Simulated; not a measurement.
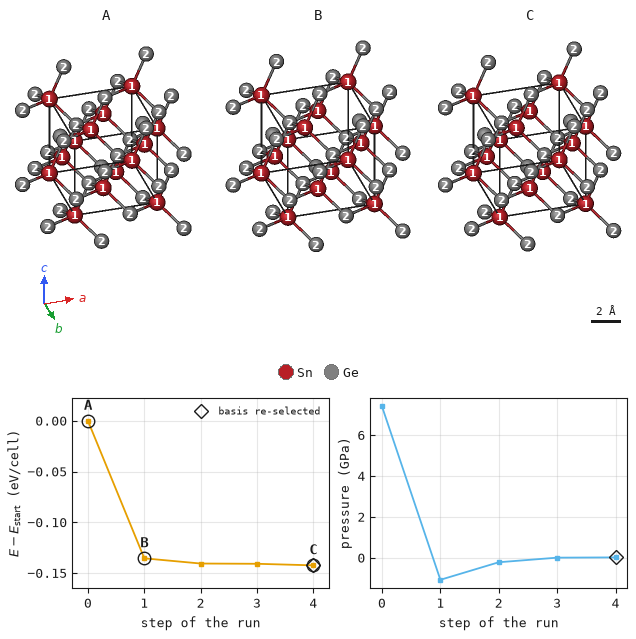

Frames of a relaxation of crystalline SnGe (built on the zincblende type), marked on the history of the run. A ball-and-stick model of the conventional cell (4 times the calculation's cell), seen from a free direction. Lengths and directions refer to the drawn axes.

These are results of DFT, PBE, plane waves, PAW, not measurements. Settings: plane-wave cutoff 420 eV; k-point mesh 6 × 6 × 6; occupations fermi dirac; smearing width 0.02 eV; no spin polarisation; cell and atoms relaxed; force threshold 0.005 eV/Å.

### Describe the path.

No atom moves by more than 0.005 Å relative to the cell. The drawn cell changes as follows: a = b = c 5.971 → 6.218 Å (+4.1 %); the volume changes by +12.9 %. Some distances before and after: Sn1–Ge2 2.585 → 2.693 Å. The space group stays F-43m (No. 216). The energy falls by 0.142 eV per cell of the calculation in 3 accepted moves (4 points after the start). All forces vanish by symmetry, so only the cell relaxes. Pressure: 7.40 GPa at the start and 0.02 GPa at the end. The SCF was repeated once at an unchanged geometry on a basis and grid sized afresh for the cell, which shifted the energy by 1.5 meV per cell of the calculation at most. Energy changes below include the shifts from bases selected anew. From step 0 to 1: volume +15.8 %, energy −0.135 eV per cell of the calculation. From step 1 to 4: volume −2.4 %, energy −6.9 meV per cell of the calculation.

Time and hardware: the PBE relaxation behind this (2 atoms in its input) needed 7.2 s (wall time) on 2 threads (processor not recorded). Command: `dft run input.yaml --threads 2 --pin off --max-ram 2211MiB --backend cpu --events-out ev --progress --plain --runs-dir out`. The program was a development build.
